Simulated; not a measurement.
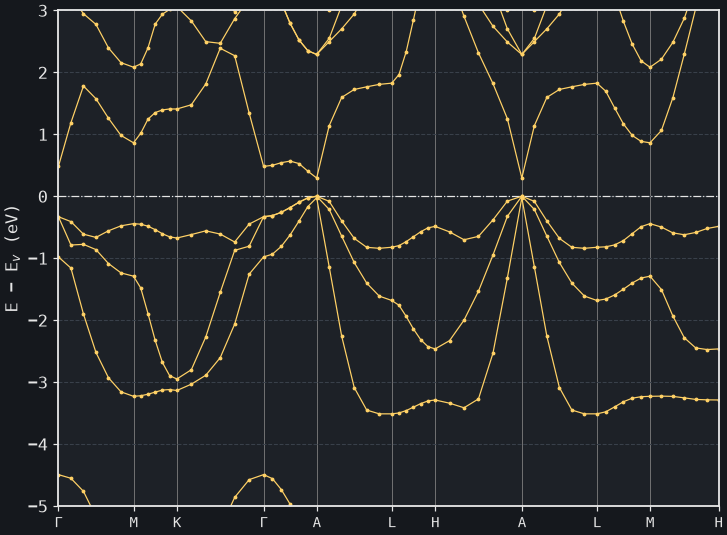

Band structure. Energies are counted from the top of the valence band. The path runs straight from each named point to the next. The path has few k points, so lines between them are rough.

**Which system does the plot belong to?**
A. CsGa7, space group P1, 16 atoms in the cell, a structure borrowed from another compound; PBEsol
B. Al2HgS4, space group I-4, 7 atoms in the cell, a structure borrowed from another compound; PBE
C. BaGaGeH, space group P3m1, 4 atoms in the cell, a structure borrowed from another compound; r2SCAN

C. The bands leave a gap. The gap along this path is 0.29 eV and direct: both edges lie at A. Two bands meet at the valence-band top at A: it is doubly degenerate (spin aside). The next level lies only 0.02 eV lower. The direct gaps are 0.29 eV at A, 0.81 eV at Γ and 2.65 eV at L. A hexagonal (primitive) lattice: the path Γ–M–K–Γ–A–L–H–A–L–M–H runs through the special points of its Brillouin zone.

DFT with r2SCAN, PAW plane waves, no spin polarisation, 7×7×5 k mesh, 500 eV cutoff, Gaussian smearing of 0.043 eV.

The structure was built from a prototype or by substitution, so it need not be a known phase. The atoms aren't at rest in this cell (largest force 0.4 eV/Å), so the relaxed material can differ.

Time and hardware: 3 timed runs behind this (inputs of 4 to 16 atoms) took 73 to 99 s of wall time each, on one thread (processor not recorded). The program was a development build.
